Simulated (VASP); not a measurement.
```yaml
crystal:
  lattice:
    - [2.85106, 0.00000, -2.85106]
    - [-2.85106, 2.85106, 0.00000]
    - [5.66297, 5.66297, 5.66297]
  atoms:
    - { symbol: Ge, position: [0.66667, 0.33333, 0.20805] }
    - { symbol: Ge, position: [0.33333, 0.66667, 0.54138] }
    - { symbol: Ge, position: [0.00000, 0.00000, 0.87472] }
    - { symbol: Ge, position: [0.00000, 0.00000, 0.12528] }
    - { symbol: Ge, position: [0.66667, 0.33333, 0.45862] }
    - { symbol: Ge, position: [0.33333, 0.66667, 0.79195] }
```

Space group R-3m; started from the diamond prototype, which need not be the ambient phase; changed on purpose from its base cell (epitaxial 111 strain +0.5%); computed pressure about 2 GPa in this cell.

Theory: VASP 6.6.1, DFT, PBE, plane waves, PAW.

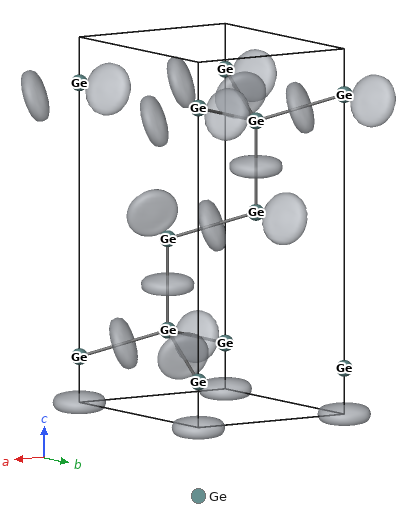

Ge. Isosurface of the electron localisation function at 0.65 (grey), seen at an oblique angle. Only the valence region is drawn (cores and ρ < 0.01 e/Å³ removed). Sticks mark near contacts.

Describe the localisation domains.

The surface consists of twelve regions between bonded Ge–Ge atoms (shared pairs), counted in one cell of 6 atoms. Regions shared between cells count once. Profiles from the grid: Ge–Ge (2.46 Å): the ELF peaks at about 0.80 between the atoms: localised, covalent bonding.

Run time: the PBE single point behind this (2 atoms in its input) needed 58 s of wall time on one MPI rank of Intel Xeon Platinum 8488C. Launch command: `mpirun -np 1 vasp_std`. The host was shared, so the time is rough.
